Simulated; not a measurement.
## Mending a single-point calculation on SnGe

System: SnGe (F-43m, 2 atoms in the cell).
Method of run A: DFT, PBEsol, plane waves, PAW, Ueff = 4 eV on Sn f.

Text and figures count atoms from 1; the logs count them from 0 in places.

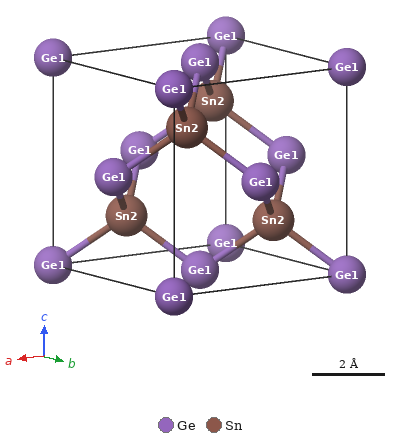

**Figure 1.** The structure (ball-and-stick view of the cell 4 times as large as that of the calculation, set on its symmetry axes, seen at an oblique angle; atoms are numbered from 1 in the order of the input). Near neighbours in the crystal (not all of them lie inside the picture): Ge has 4 Sn at 2.54 Å; Sn has 4 Ge at 2.54 Å.

**Input file, run A**
```yaml
crystal:
  lattice:
    - [0.0, 2.9356, 2.9356]
    - [2.9356, 0.0, 2.9356]
    - [2.9356, 2.9356, 0.0]
  atoms:
    - { symbol: Ge, position: [0.0, 0.0, 0.0] }
    - { symbol: Sn, position: [0.25, 0.25, 0.25] }
basis:
  ecutwfc: 420
kpoints:
  mp_grid: { grid: [12, 12, 12] }
hamiltonian:
  xc: pbesol
  hubbard: { sites: [{ species: Sn, l: f, u_eff: 4.0 }] }
scf:
  occupations: { method: fermi_dirac, width: 0.15 }
  max_iter: 100
output:
  forces: true
  eigenvalues: true
  stress: true
```

Command:
```bash
dft run input.yaml --threads 1 --pin off --max-ram 1228MiB --backend cpu --events-out ev --progress --plain --runs-dir out
```

Hardware: 1 CPU thread, shared host.

**Output (run A)**
```
Error: inconsistent input (hamiltonian.hubbard.sites[].l, hamiltonian.hubbard.sites[].shell): the file of Sn doesn't list 4f, and it can't be added: PBE doesn't bind the shell 4f of the free atom, whose level lies at +1.05 eV. Type an atom or ion with it (hamiltonian.pseudopotentials.projection_atoms), take another file or name another shell
```

### What should be changed in this input?

This input holds a deliberate fault: a U on a shell that isn't there (`hamiltonian.hubbard`). The program refused the input: “inconsistent input (hamiltonian.hubbard.sites[].l, hamiltonian.hubbard.sites[].shell): the file of Sn doesn't list 4f, and it can't be added: PBE doesn't bind the shell 4f of the free atom, whose level lies at +1.05 eV …” Results are sensitive to the k-point mesh.

A run of the same system that converges differs from this input as follows (lines with − go, lines with + come):
```diff
-  hubbard: { sites: [{ species: Sn, l: f, u_eff: 4.0 }] }
-  max_iter: 100
```

**Output, shortened to warnings, some set-up lines, iterations and results (run B)**
```
Basis set: ecut = 420 eV, 965 PW (Γ), exchange–correlation on 60×60×60 points (8 copies of the dense FFT grid, shifted against one another)
Symmetry: 24 space group operations
k-points: 72 of 1728 (time reversal used)
Initial density: superposition of atomic densities (neutral atoms: chi_scale 0, normalization atom), corrected by the library's trained network
[...]
SCF iter   1: F=—  HF=-10203.038069 eV  |F-HF|=—  |Δ(HF+E_count)|=         —  Δρ=2.40e-3  dr2=2.23e-3  ethr=1.77e-3  ⟨swp⟩=5.2  Hψ=6284  notcnv=0
SCF iter   2: F=—  HF=-10203.036051 eV  |F-HF|=—  |Δ(HF+E_count)|=   2.02e-3  Δρ=1.78e-3  dr2=1.34e-3  ethr=7.97e-6  ⟨swp⟩=2.7  Hψ=2890  notcnv=0
SCF iter   3: F=—  HF=-10203.036116 eV  |F-HF|=—  |Δ(HF+E_count)|=   6.48e-5  Δρ=1.19e-3  dr2=3.99e-4  ethr=4.77e-6  ⟨swp⟩=2.0  Hψ=2307  notcnv=0
SCF iter   4: F=—  HF=-10203.035841 eV  |F-HF|=—  |Δ(HF+E_count)|=   2.75e-4  Δρ=3.99e-4  dr2=8.86e-5  ethr=1.42e-6  ⟨swp⟩=2.0  Hψ=2149  notcnv=0
SCF iter   5: F=—  HF=-10203.035857 eV  |F-HF|=—  |Δ(HF+E_count)|=   1.56e-5  Δρ=2.93e-4  dr2=2.41e-5  ethr=3.17e-7  ⟨swp⟩=2.8  Hψ=2224  notcnv=0
SCF iter   6: F=—  HF=-10203.035850 eV  |F-HF|=—  |Δ(HF+E_count)|=   6.49e-6  Δρ=9.03e-5  dr2=2.82e-6  ethr=8.62e-8  ⟨swp⟩=2.0  Hψ=2309  notcnv=0
SCF iter   7: F=—  HF=-10203.035848 eV  |F-HF|=—  |Δ(HF+E_count)|=   2.01e-6  Δρ=2.85e-5  dr2=2.64e-7  ethr=1.01e-8  ⟨swp⟩=2.0  Hψ=2306  notcnv=0
SCF iter   8: F=-10203.035848 eV  HF=-10203.035848 eV  |F-HF|=3.11e-8  |Δ(HF+E_count)|=   7.70e-8  Δρ=9.35e-6  dr2=2.54e-8  ethr=3.57e-10  ⟨swp⟩=5.9  Hψ=6127  notcnv=0
SCF 1 converged in 8 iterations: F = -10203.035848 eV  dr2 = 2.54e-8
SCF converged after 8 iterations
Free energy (F): -10203.035848 eV
Harris-Foulkes:  -10203.035848 eV  (|F-HF|=3.11e-8)
Internal energy: -10203.026551 eV  (E = F + TS)
E sigma→0 (E₀):  -10203.031200 eV
Entropy (-TS):   -0.009297 eV (-4.649 meV/atom)
Fermi energy:    9.646355 eV
--- Per-component energies (eV) ---
  E_band       = -240.472583
  E_kinetic    = 302.642974
  E_local      = -3513.743708  (includes V_loc(G=0)·N_el)
  E_nonlocal   = 390.552488
  E_hartree    = 1707.467605
  E_xc         = -455.143109
  E_vxc        = -163.093109  (∫ρ·V_xc dr)
  E_paw        = -6046.531137  (= ΣΔE_a)
  E_vpaw       = -671.777091  (= ΣTr[D̂ρ^β])
  E_aug_tail   = 0.000368  (compensation charges beyond the density's cutoff)
  E_ewald      = -2589.474808
  E_core_change = 1.202776  (= ΣΔE_core)
  E_smearing   = -0.009297  (= −TS)
  E_closure    = -0.000000  (closes the sum)
  Σ components = -10203.035848   (vs F -10203.035848, Δ=0.00e0)
--- Forces (eV/Å), atoms counted from 1 ---
  atom   1  Ge     0.00000000     0.00000000    -0.00000000
  atom   2  Sn    -0.00000000     0.00000000     0.00000000
  max |Σ_I F_I| component: 9.25e-17 eV/Å
--- Stress (GPa, compression-positive) ---
        8.631759       0.000000      -0.000000
        0.000000       8.631759       0.000000
        0.000000       0.000000       8.631759
  P = ⅓ Tr σ = 8.6318 GPa (86.318 kbar)
```

**The two runs side by side**

| quantity | run A | run B |
| --- | --- | --- |
| outcome | refused | converged |
| free energy per atom (eV) | – | −5101.5179 |
| gap on the mesh (eV) | – | 0.13 |
| pressure (GPa) | – | 8.63 |
| volume per atom (Å³) | – | 25.30 |
| largest force (eV/Å) | – | 0.000 |
| SCF iterations | – | 8 |
| irreducible k-points | – | 72 |
| plane waves at Γ | – | 965 |

Notes on run B: Results are sensitive to the k-point mesh. The cell is under a pressure of 8.6 GPa at this level, so it is not at its volume of zero pressure.
